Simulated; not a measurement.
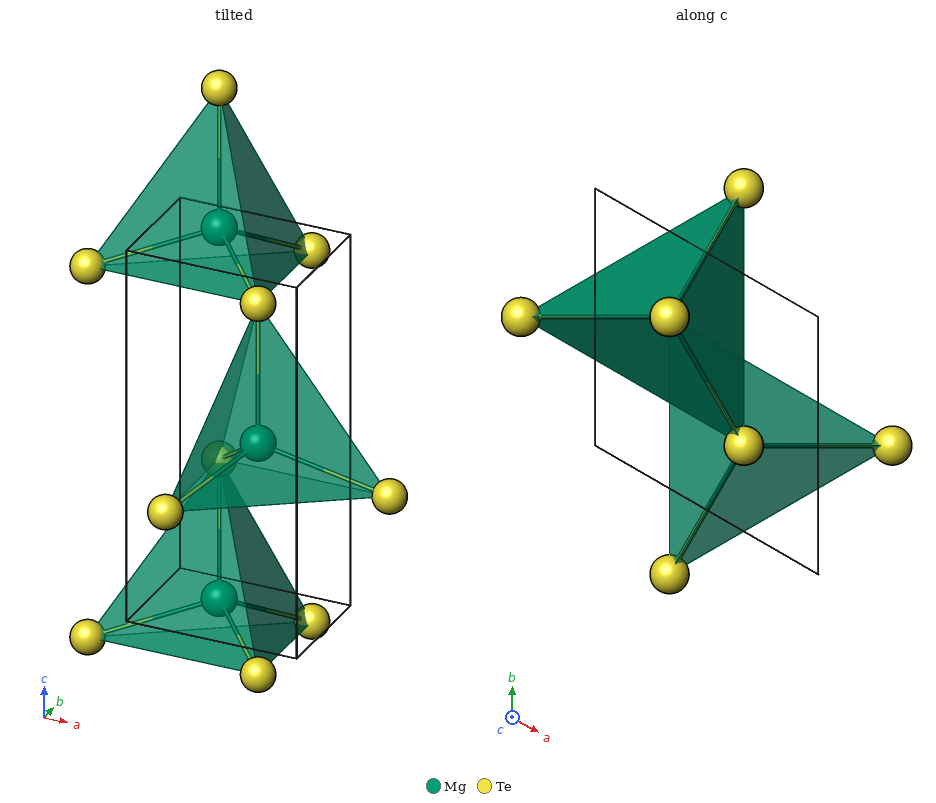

An orthographic polyhedral view of the structure, slightly off an axis and along the c axis. The conventional unit cell is drawn as a box. Some neighbours outside the box are added.

MgTe, space group P6_3mc (No. 186), a = 4.76 Å, b = 4.76 Å, c = 7.75 Å, α = 90.00°, β = 90.00°, γ = 120.00°.

Run with an electronic-structure code, DFT, r2SCAN, plane waves, PAW and these settings: an energy cutoff of 500 eV, a 6×6×4 sampling of the Brillouin zone, no spin polarisation.

Is it conducting or gapped at this level?

A semiconductor at this level, with a gap of 2.61 eV, direct.

How far is the cell from zero pressure?

The computed pressure is -3.5 GPa (stretched: it would shrink).

Source of the structure: a structure type filled with these elements by a generator (whether the compound takes this form wasn't checked). The cell was then strained or its atoms displaced on purpose. It was run through an electronic-structure code as a DFT input.

The r2SCAN single point behind this (4 atoms in its input) needed 13 s of wall time on 4 threads of Intel Xeon at 2.5 GHz (Skylake/Cascade Lake), with a peak memory of 0.71 GiB. The host was shared with other jobs. The program was a development build.
